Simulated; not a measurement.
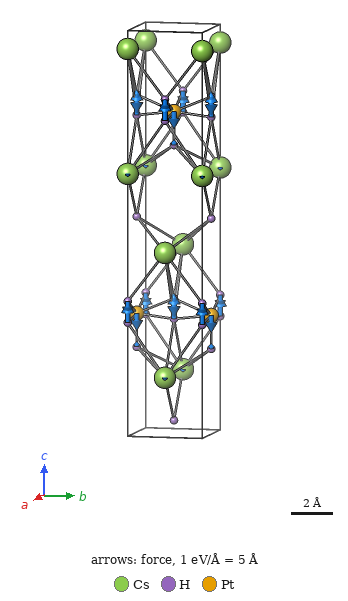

Starting geometry of crystalline Cs2H6Pt (built on the Yb2Ge6Pd-38 type type) with the computed forces as blue arrows. Style: ball-and-stick. Shown: the conventional cell (2 times the calculation's cell), slightly off an axis. Lengths and directions refer to the drawn axes.

Theory: DFT, r2SCAN+rVV10, plane waves, PAW. (plane-wave cutoff 500 eV; k-point mesh 6 × 6 × 6; occupations fermi dirac; smearing width 0.03 eV; no spin polarisation; cell and atoms relaxed; force threshold 0.01 eV/Å; at most 120 steps)

Question: What follows when this structure is relaxed?

Answer: It isn't relaxed: the largest force vector, on an H atom, is 0.26 eV/Å. The final displacements have little in common with the starting forces (cosine between the two patterns −0.09). An H atom moves most relative to the cell: 0.51 Å along −c. Largest moves by element: H 0.51 Å, Pt 0.25 Å, Cs 0.16 Å. The drawn cell changes as follows: a 3.711 → 3.413 Å (−8.0 %), b 3.763 → 4.687 Å (+24.6 %), c 20.036 → 18.969 Å (−5.3 %); the volume changes by +8.4 %. Near-neighbour distances that change, for instance: H–Pt 2.038 → 2.655 Å, H–H 1.054 → 1.639 Å, H–Pt 1.896 → 2.393 Å, Cs–H 3.939 → 3.446 Å. Among the angles between lasting bonds that change: Cs–H–Cs 70.3° → 103.1°, Cs–H–Cs 79.9° → 103.1°, Cs–H–Cs 128.8° → 151.3°. The space group stays Amm2 (No. 38). Over 22 accepted moves (27 points after the start) the energy falls by 0.250 eV per cell of the calculation. The largest force component goes from 0.26 to 0.00068 eV/Å. The pressure goes from 0.26 to 0.00 GPa. The line search rejected the trial steps at points 15, 19, 24 of the run, counted from 0. At 2 points the geometry stayed and the basis and grid were re-selected for the new cell (energy shift of 13.8 meV per cell of the calculation at most each time).

Time and hardware: the r2SCAN+rVV10 relaxation behind this (9 atoms in its input) took 7 min on 4 threads of Arm Neoverse V1, with a peak memory of 0.98 GiB. Launch command: `dft run input.yaml --threads 4 --pin off --max-ram 4608MiB --backend cpu --events-out ev --progress --plain --runs-dir out`. The host was shared with other jobs. The program was a development build.
